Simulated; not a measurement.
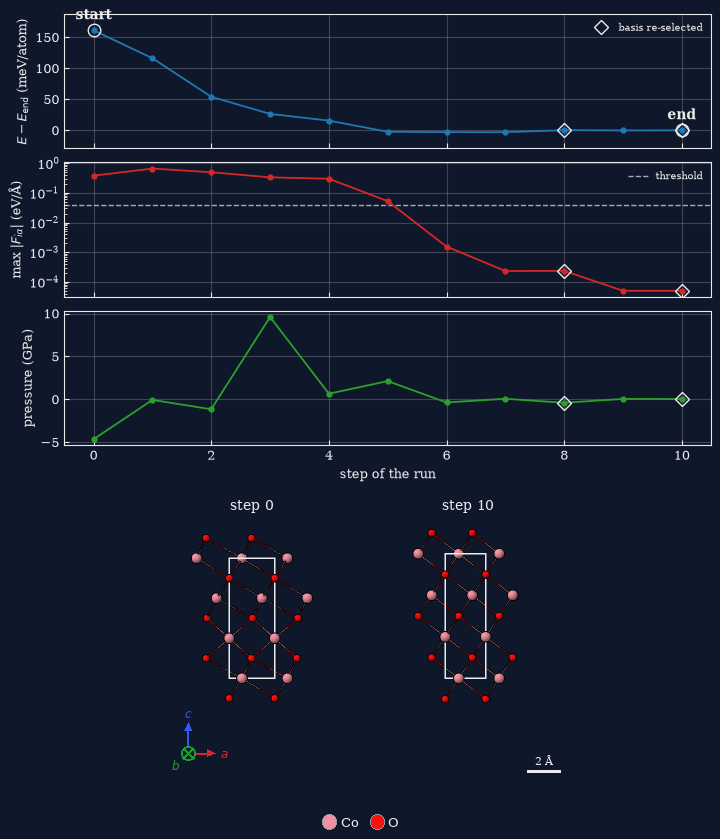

First and last geometry of a relaxation of solid CoO (built on the cinnabar_154 type) (coarse preliminary run), with the history of the run. The picture is a ball-and-stick view of the cell of the calculation, seen along the b axis.

Case: cinnabar type (P3_221, No. 154).

All numbers below come from DFT PBE, scalar-relativistic, plane waves, PAW. (plane-wave cutoff 420 eV; k-point mesh 6 × 6 × 2; occupations gaussian; smearing width 0.1 eV; collinear spin; cell and atoms relaxed; force threshold 0.04 eV/Å; at most 70 steps)

**Read the history and describe the run.**

It converged. After 8 accepted moves (10 points after the start) the energy has fallen by 161 meV per atom. The largest force component goes from 0.38 to under 0.0001 eV/Å. The pressure goes from −4.64 to 0.04 GPa. The SCF was repeated twice at an unchanged geometry on a basis and grid sized afresh for the cell, which shifted the energy by 3.3 meV per atom at most. The largest moves relative to the cell, 0.52 Å, are those of O atoms. Largest moves by element: O 0.52 Å, Co 0.15 Å. The drawn cell changes as follows: a = b 3.268 → 2.910 Å (−11.0 %), c 7.487 → 7.762 Å (+3.7 %); the volume changes by −17.8 %. Among the contacts that change: Co–O 2.592 → 2.120 Å, Co–O 2.440 → 2.120 Å, Co–O 1.867 → 2.120 Å. Bond angles that change, for instance: Co–O–Co 104.7° → 93.3°, O–Co–O 172.8° → 180.0°. The space group (tolerance 0.01 Å) goes from P3_221 (No. 154) to R-3m (No. 166).

Limits of the set-up: the k-point mesh may be coarse for a cell with partly filled bands.

The PBE cell relaxation behind this (6 atoms in its input) took 2.1 min of wall time on one thread of Arm Neoverse V2, with a peak memory of 0.34 GiB. Command: `dft run input.yaml --threads 1 --pin off --max-ram 2560MiB --backend cpu --events-out ev --progress --plain --runs-dir out`. The host was shared with other jobs. The program was a development build.
